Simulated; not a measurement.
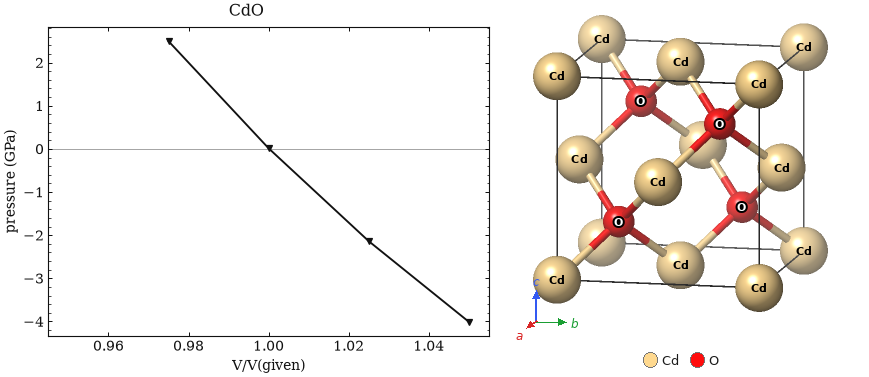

The plot gives the computed pressure against V/V(given) for CdO, space group F-43m (No. 216) (cell built by us, not taken from a database). The conventional cell is drawn beside the plot.

Cell as given: a = 3.630 Å, b = 3.630 Å, c = 3.630 Å, α = 60.00°, β = 60.00°, γ = 60.00°; 2 atoms.

How it was computed, with an electronic-structure code: periodic Kohn-Sham DFT of a crystal at fixed atoms, scaled to the stated factor times the given cell; pressure positive in compression. Level: PBE.

| setting | value |
| --- | --- |
| method | frozen-core PAW |
| relativity | scalar |
| k mesh | 13×13×13 |
| occupations | Fermi–Dirac |
| smearing width | 0.05 eV |
| wave cutoff | 420 eV |
| PAW set | soft_2 |

V(given) is 16.92 Å³/atom.

The point at V/V(given) 0.950 is left out of the plot. What does the calculation give there?

```tsv
V/V(given)	pressure (GPa)
0.950	5.356
```

Timing: 5 timed runs behind this (inputs of 2 atoms) needed 3.8 to 18 s of wall time each (median 5.5 s), on one thread of Arm Neoverse V2. The hosts were shared, and the program was a development build.
